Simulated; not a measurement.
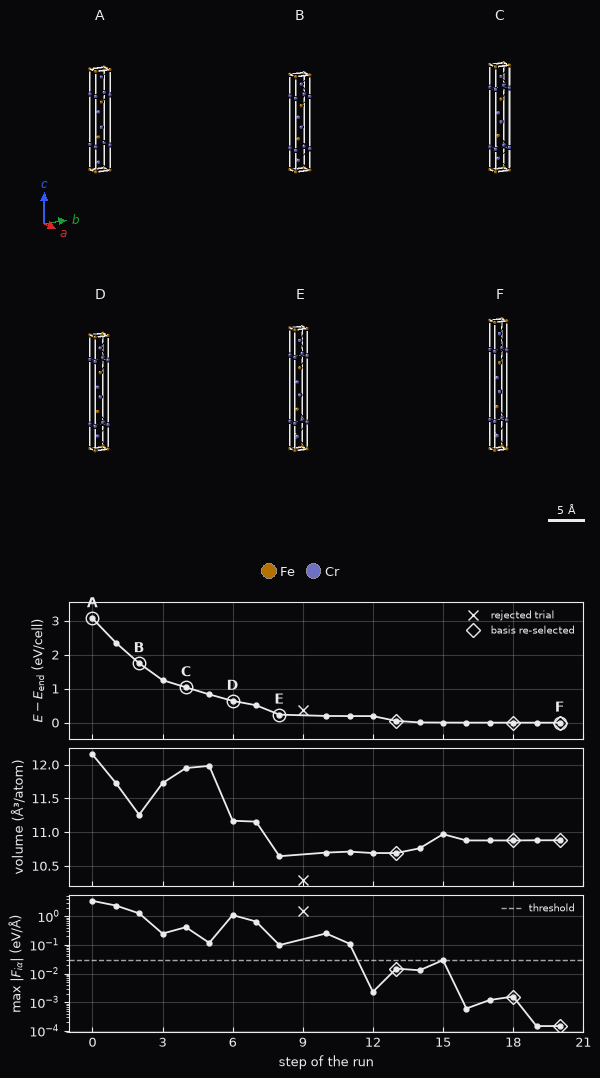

Frames of a relaxation of crystalline Cr₂Fe (a generated structure, set up in R-3m), marked on the history of the run. The picture is a ball-and-stick view of the conventional cell (3 times the calculation's cell), seen slightly off an axis. Lengths and directions refer to the drawn axes.

The start is a swapped structure.

All numbers below come from DFT, PAW plane waves, PBEsol.

The input:
```yaml
crystal:
  lattice:
    - [1.47699605, 2.5582312, 0.0]
    - [-1.47699605, 2.5582312, 0.0]
    - [0.0, -1.70548479, 4.82430562]
  atoms:
    - { symbol: Fe, position: [0.0, 0.0, 0.0], spin: 4, spin_axis: [-0.87748, 0.45755, 0.14382] }
    - { symbol: Cr, position: [0.25, 0.25, 0.75], spin: 3, spin_axis: [0.46562, -0.36352, -0.80688] }
    - { symbol: Cr, position: [0.75, 0.75, 0.25], spin: 3, spin_axis: [0.65548, -0.72161, -0.22276] }
  symmetry: { tolerance: 0.0003 }
kpoints:
  mp_grid: { grid: [7, 7, 7], shift: [0, 0, 0] }
magnetization:
  noncollinear: true
  spin_orbit: false
scf:
  occupations: { method: fermi_dirac }
  lower_state_search: "off"
hamiltonian:
  pseudopotentials: { kind: paw }
  xc: pbesol
basis:
  ecutwfc: 420
  fft_grid_basis: typed
relax:
  max_steps: 80
  cell: { p_target: 0.0 }
  f_tol: 0.03
output:
  forces: true
  stress: true
  eigenvalues: true
  bader: true
  populations: true
  elf: true
  write_potential: true
  volumetric_format: npy
  dos:
    e_range: [-12, 8]
    de: 0.05
    projected: { site_lists: { Cr: [Cr], Fe: [Fe] } }
    method: { smearing: { sigma: 0.1, scheme: gaussian } }
  write_density: true
checkpoint:
  read: saved_state
```

Launched with:
```bash
dft run input.yaml --threads 2 --pin off --max-ram 3584MiB --backend cpu --events-out ev --progress --plain --runs-dir out
```

**What happens along the run?**

The largest moves relative to the cell, 0.44 Å, are those of Cr2 and Cr3. Cr3 goes along +c. Fe stays in place. Cell: a = b 2.954 → 2.475 Å (−16.2 %), c 14.473 → 18.452 Å (+27.5 %). Volume −10.5 %. Some distances before and after: Cr2–Cr2 2.954 → 2.475 Å, Fe1–Fe1 2.954 → 2.475 Å, Fe1–Cr2 2.089 → 2.439 Å, Cr2–Cr3 2.954 → 2.621 Å. Bond angles that change, for instance: Fe1–Cr3–Fe1 90.0° → 61.0°, Cr2–Fe1–Cr3 90.0° → 119.0°, Cr2–Fe1–Cr2 90.0° → 61.0°. The space group stays R-3m (No. 166). After 16 accepted moves (20 points after the start) the energy has fallen by 3.070 eV per cell of the calculation. Largest force component: 3.4 eV/Å at the start, 0.00015 eV/Å at the end. Pressure: 21.48 GPa at the start and 0.00 GPa at the end. The line search rejected the trial step at point 9 of the run, counted from 0. At 3 points the geometry stayed and the basis and grid were re-selected for the new cell (energy shift of 0.142 eV per cell of the calculation at most each time). The program noted that the starting moments weren't kept. The run may lie on a higher electronic state than the lowest, so the end point isn't shown to be the ground-state structure. From step 0 to 2: Cr atoms move most (0.33 Å), volume −7.4 %, energy −1.321 eV per cell of the calculation. From step 2 to 4: Cr atoms move most (0.15 Å), volume +6.1 %, energy −0.708 eV per cell of the calculation. From step 4 to 6: volume −6.5 %, energy −0.399 eV per cell of the calculation. From step 6 to 8: Cr atoms move most (0.19 Å), volume −4.7 %, energy −0.405 eV per cell of the calculation. From step 8 to 20: volume +2.2 %, energy −0.236 eV per cell of the calculation.

The run behind this (3 atoms in its input) needed 9.9 min of wall time on 2 threads (processor not recorded). The program was a development build.
